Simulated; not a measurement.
## Electronic structure of CsH in real space

Input

```
crystal:
  lattice:
    - [-0.0533596659, 3.4418149542, 3.4418149542]
    - [3.4418149542, -0.0533596659, 3.4418149542]
    - [3.4418149542, 3.4418149542, -0.0533596659]
  atoms:
    - { symbol: Cs, position: [-0.0015182345, -0.0015182345, -0.0015182345] }
    - { symbol: H, position: [0.2515182345, 0.2515182345, 0.2515182345] }
kpoints:
  mp_grid: { grid: [6, 6, 6] }
  band_path:
    path:
      - [0.0, 0.0, 0.0]
      - [-0.5, -0.5, 0.0]
      - [-0.375, -0.375, 0.25]
      - [-0.375, 0.0, 0.375]
      - [0.0, 0.0, 0.5]
      - [-0.5, -0.25, 0.25]
    npoints: 1
hamiltonian:
  xc: pbe
scf:
  occupations: { method: fermi_dirac, width: 0.02 }
  n_extra_bands: 4
output:
  forces: true
  stress: true
  eigenvalues: true
  write_density: true
  write_potential: true
  elf: true
  volumetric_format: npy
```

Command:

```sh
dft run input.yaml --threads 4 --pin off --max-ram 3686MiB --backend cpu --events-out ev --progress --plain --runs-dir out
```

Below, planes, directions and counts refer to the conventional cell (a = 4.94 Å, b = 4.94 Å, c = 11.83 Å, α = 90.00°, β = 90.00°, γ = 120.00°).

Space group R3m; started from the zincblende prototype, which need not be the ambient phase; changed on purpose from its base cell (shear 111 strain -2.3%).

Method: DFT, PBE, plane waves, PAW.

Core electrons are frozen (PAW), and the valence fields are smoothed inside the atomic spheres.

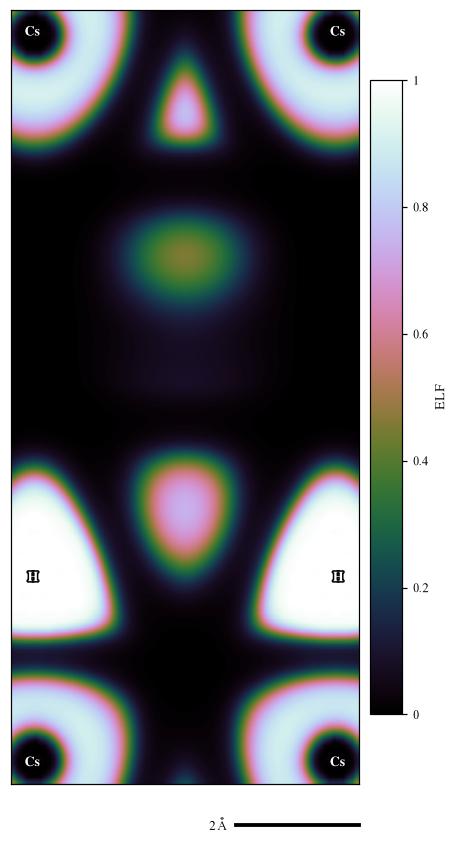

Figure 1. ELF on the (100) plane of the conventional cell.

Q: Interpret the plot.

A:
- The plane passes through Cs and H nuclei.
- Cs–H (2.99 Å): the ELF climbs to about 1 towards the hydrogen.
- The features right at Cs lie inside the PAW spheres, where the map follows smoothed inner orbitals and isn't to be read closely.

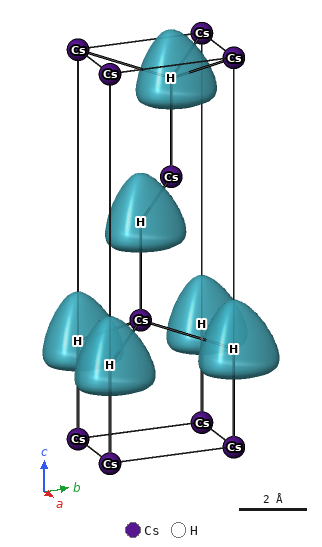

Figure 2. Isosurface of the ELF at 0.8 (cyan), seen slightly off an axis. Only the valence region is drawn (cores and ρ < 0.01 e/Å³ removed). Sticks mark near contacts.

Q: What do the ELF domains correspond to?

A: At this value the surface marks out three regions around hydrogen nuclei, counted in one cell of 6 atoms. Regions shared between cells count once.

Q: Does the calculation give a band gap?

A: It is gapped, with a Kohn–Sham gap of 2.9 eV at the computed k-points (the band edges may lie off the mesh, which would make the gap smaller).

Timing: the PBE single point behind this (2 atoms in its input) needed 3.1 s (wall time) on 4 threads (processor not recorded). The program was a development build.
